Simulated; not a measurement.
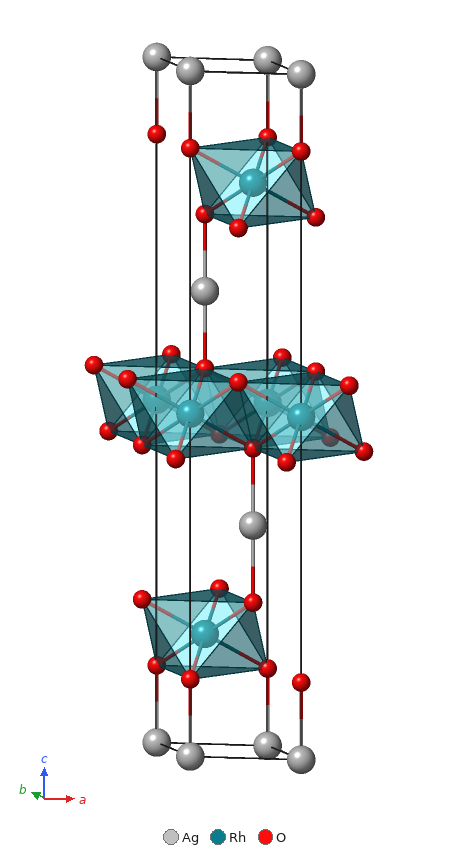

Figure: polyhedral view slightly off an axis. The conventional unit cell is drawn as a box. Some atoms of the next cells are drawn as well.

AgRhO$_{2}$, delafossite (3R) type, space group R-3m (No. 166), a = 3.074 Å, b = 3.074 Å, c = 18.686 Å, α = 90.00°, β = 90.00°, γ = 120.00°. The structure was taken from a structure type filled with these elements by a generator (whether the compound takes this form wasn't checked). Earlier steps of the study, as a rule a relaxation of our own, may have changed the cell and positions, so they can lie some per cent off the listed ones. It went into a calculation with the program.

This one geometry was computed with an electronic-structure code (DFT, plane waves, PAW) at six levels of theory: r2SCAN0, PBE with spin-orbit coupling, PBE, LDA, dielectric-dependent PBE0 (fraction 1/eps_inf of PBE) and HSE06. It was relaxed beforehand with r2SCAN.

Question: Which level gives the highest pressure at this volume, and what does that say about its equilibrium volume?

Answer: Highest: PBE with spin-orbit coupling (4.6 GPa) and PBE (4.5 GPa), which points to the largest equilibrium volume. Lowest, with the smallest volume: LDA (-9.5 GPa). Levels within 0.5 GPa of each other can't be told apart.

Question: How does the band gap change with the level of theory?

Answer: LDA: a gap of 0.37 eV, indirect; PBE with spin-orbit coupling: a gap of 0.48 eV, indirect; PBE: a gap of 0.49 eV, indirect; dielectric-dependent PBE0 (fraction 1/eps_inf of PBE): a gap of 1.13 eV, indirect; HSE06: a gap of 2.11 eV, indirect; r2SCAN0: a gap of 3.17 eV, indirect.

Question: Collect the results in a table.

Answer:
| level | cutoff (eV) | k-mesh of the run's cell | gap (eV) | pressure (GPa) |
| --- | --- | --- | --- | --- |
| r2SCAN0 | 500 | 6×6×6 | 3.17 | -3.6 |
| PBE with spin-orbit coupling | 420 | 10×10×10 | 0.48 | 4.6 |
| PBE | 420 | 10×10×10 | 0.49 | 4.5 |
| LDA | 420 | 10×10×10 | 0.37 | -9.5 |
| dielectric-dependent PBE0 (fraction 1/eps_inf of PBE) | 420 | 6×6×6 | 1.13 | 2.6 |
| HSE06 | 420 | 6×6×6 | 2.11 | -1.5 |

Gaps are taken on the k-mesh, the band path or extra points of each run.

Run times: 6 timed runs behind this (inputs of 4 atoms) took 5.7 s to 4.6 min of wall time each (median 2.1 min), on 2 threads of Arm Neoverse V1. For example: LDA single point, 5.7 s; PBE band structure, 6.2 s; HSE06 single point, 3.5 min; r2SCAN0 single point, 4.1 min. Launch command: `dft run input.yaml --threads 2 --pin off --max-ram 2211MiB --backend cpu --events-out ev --progress --plain --runs-dir out`. Each time covers all that its run computed. The hosts were shared, so the times are rough. The program was a development build.
